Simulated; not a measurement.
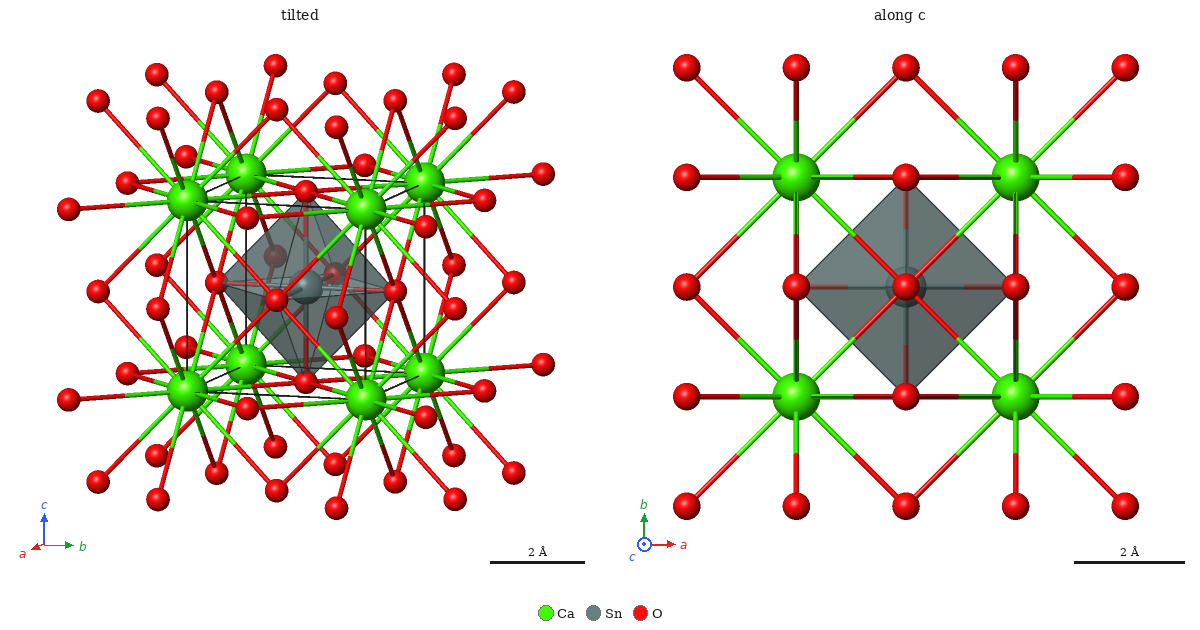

A polyhedral rendering, viewed slightly off an axis and along the c axis. The frame is the conventional unit cell; atoms at its boundary are shown with their periodic copies. Some atoms of the next cells are drawn as well.

CaSnO₃, space group P4/mmm (No. 123), a = 4.017 Å, b = 4.017 Å, c = 4.117 Å, α = 90.00°, β = 90.00°, γ = 90.00°. It goes back to a structure type filled with these elements by a generator (whether the compound takes this form wasn't checked). The cell was then strained or its atoms displaced on purpose. A calculation with the program used it as input.

This one geometry was computed with an electronic-structure code (DFT, plane waves, PAW) at three levels of theory: HSE06, r2SCAN and PBE. It was relaxed with r2SCAN and then strained.

### Which level gives the highest pressure at this volume, and what does that say about its equilibrium volume?

Highest: PBE (1.5 GPa), which points to the largest equilibrium volume. Lowest, with the smallest volume: HSE06 (-4.4 GPa) and r2SCAN (-3.9 GPa). Levels within 0.5 GPa of each other can't be told apart.

### How does the band gap change with the level of theory?

PBE: a gap of 1.50 eV, indirect; r2SCAN: a gap of 2.24 eV, indirect; HSE06: a gap of 3.18 eV, indirect.

### Collect the results in a table.

| level | cutoff (eV) | k-mesh of the run's cell | gap (eV) | pressure (GPa) |
| --- | --- | --- | --- | --- |
| HSE06 | 420 | 4×4×4 | 3.18 | -4.4 |
| r2SCAN | 500 | 6×6×6 | 2.24 | -3.9 |
| PBE | 420 | 6×6×6 | 1.50 | 1.5 |

Gaps are taken on the k-mesh, the band path or extra points of each run.

Wall-clock times with 5 atoms in the input: PBE single point, 3.3 s; r2SCAN single point, 6.3 s; HSE06 single point, 47 s. They ran on 4 threads of Arm Neoverse N1. Launch command: `dft run input.yaml --threads 4 --pin off --max-ram 4608MiB --backend cpu --events-out ev --progress --plain --runs-dir out`. The times give a sense of scale, and aren't a controlled comparison. The hosts were shared with other jobs. The program was a development build.
